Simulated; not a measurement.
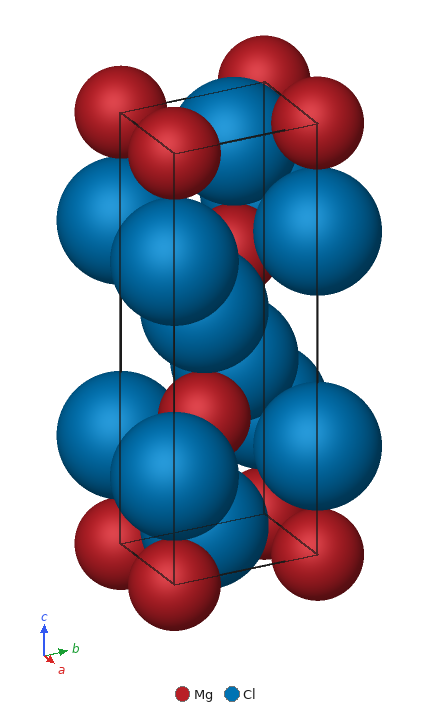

The crystal in a space-filling representation, seen slightly off an axis. The conventional unit cell is outlined; an atom on or near a face, edge or corner is repeated at each equivalent position.

MgCl$_{2}$, space group R-3m (No. 166), a = 4.641 Å, b = 4.641 Å, c = 10.068 Å, α = 90.00°, β = 90.00°, γ = 120.00°. The structure comes from a structure type filled with these elements by a generator (whether the compound takes this form wasn't checked). The cell was then strained or its atoms displaced on purpose. The program was used for an electronic-structure calculation on it.

This one geometry was computed with an electronic-structure code (DFT, plane waves, PAW) at three levels of theory: r2SCAN, HSE06 and PBE. It was relaxed with r2SCAN and then strained.

**How does the band gap change with the level of theory?**

PBE: a gap of 3.56 eV, indirect; r2SCAN: a gap of 4.39 eV, indirect; HSE06: a gap of 4.84 eV, indirect.

**Collect the results in a table.**

| level | cutoff (eV) | k-mesh of the run's cell | gap (eV) | pressure (GPa) |
| --- | --- | --- | --- | --- |
| r2SCAN | 500 | 8×8×8 | 4.39 | 1.2 |
| HSE06 | 420 | 6×6×6 | 4.84 | 1.1 |
| PBE | 420 | 8×8×8 | 3.56 | 2.1 |

Gaps are taken on the k-mesh or band path of each run.

Wall time of the runs with 3 atoms in the input: PBE single point, 1.4 s; r2SCAN single point, 3.3 s; HSE06 single point, 39 s. They ran on 4 threads (processor not recorded). The times give a sense of scale, and aren't a controlled comparison. The program was a development build.
